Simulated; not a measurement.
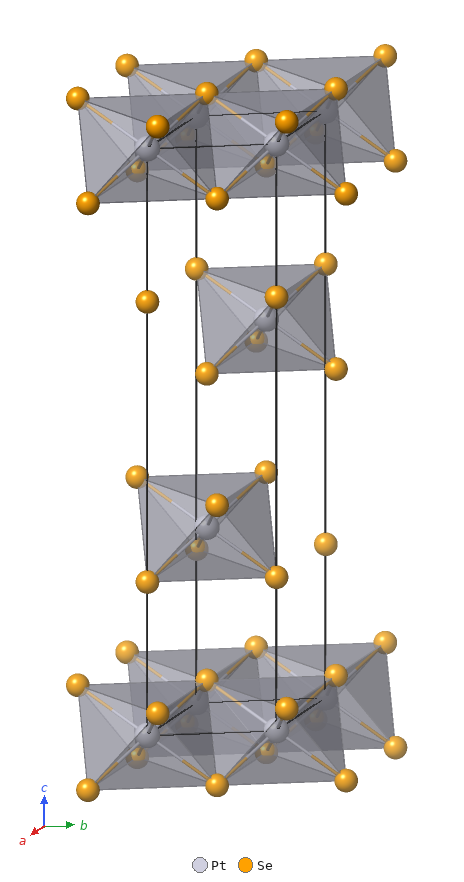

View slightly off an axis, drawn as a polyhedral model. The edges of the conventional unit cell are marked. Some neighbours outside the box are added.

PtSe2, space group R-3m (No. 166), a = 3.79 Å, b = 3.79 Å, c = 17.73 Å, α = 90.00°, β = 90.00°, γ = 120.00°.

The calculation used an electronic-structure code, DFT, HSE06, plane waves, PAW, with a cutoff energy of 420 eV, k-points about 0.32 Å⁻¹ apart, no spin polarisation.

Is the electronic structure metallic or gapped?

A semiconductor at this level, with a gap of 0.92 eV, indirect; the smallest direct gap is 1.46 eV.

Give the pressure and its sign.

The computed pressure is -3.9 GPa (stretched: it would shrink). The stress isn't hydrostatic: its largest component is 5.3 GPa in size.

Its origin is a structure type filled with these elements by a generator (whether the compound takes this form wasn't checked). The cell was then strained or its atoms displaced on purpose. The program was used for an electronic-structure calculation on it.

Timing: the HSE06 single point behind this (3 atoms in its input) took 2.2 min of wall time on 4 threads (processor not recorded). The program was a development build.
